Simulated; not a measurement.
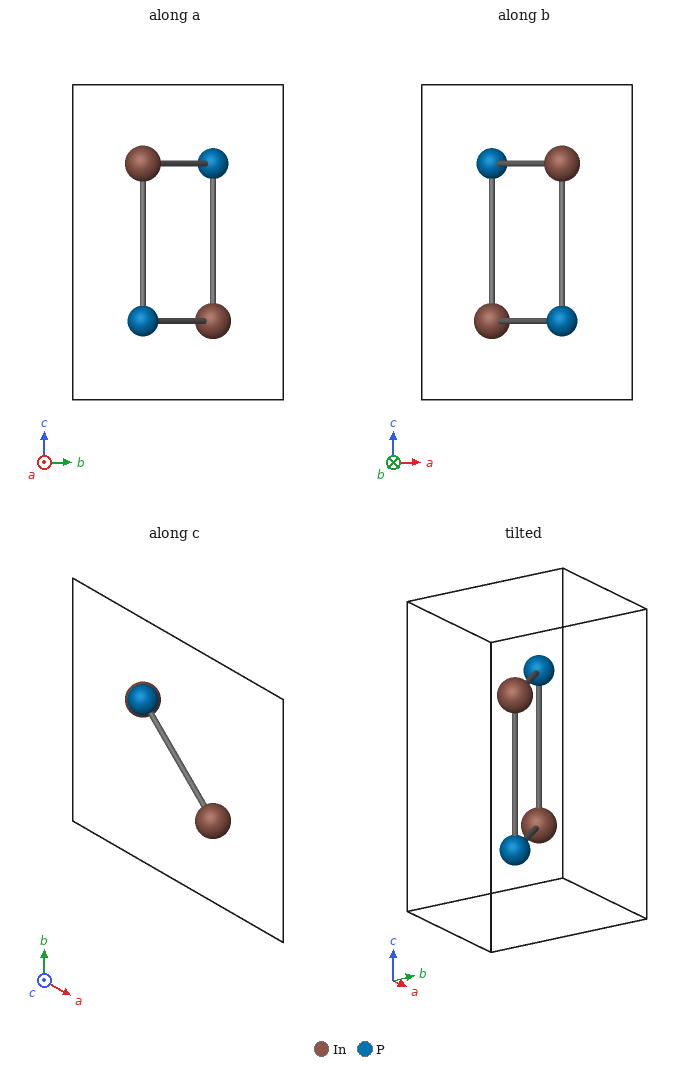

An orthographic ball-and-stick view of the structure, along the a axis, along the b axis, along the c axis and slightly off an axis. The conventional unit cell is outlined; an atom on or near a face, edge or corner is repeated at each equivalent position.

Lattice parameters: a = 4.431 Å, b = 4.431 Å, c = 5.746 Å, α = 90.00°, β = 90.00°, γ = 120.00°. Put a along x and b in the xy plane.

**Transcribe the picture into a POSCAR file.**

```
In P
1.0
     4.431    0.000    0.000
    -2.216    3.838    0.000
     0.000    0.000    5.746
In P
2 2
Direct
  0.3333 0.6667 0.2500
  0.6667 0.3333 0.7500
  0.6667 0.3333 0.2500
  0.3333 0.6667 0.7500
```

The cell started as a structure type filled with these elements by a generator (whether the compound takes this form wasn't checked). Atoms and cell were optimised with the program, DFT, PBEsol, plane waves, PAW.

Cost: the PBEsol relaxation behind this (4 atoms in its input) took 6.9 s of wall time on 2 threads of AMD EPYC 7R13 (Zen 3), with a peak memory of 0.6 GiB. The host was shared with other jobs. The program was a development build.
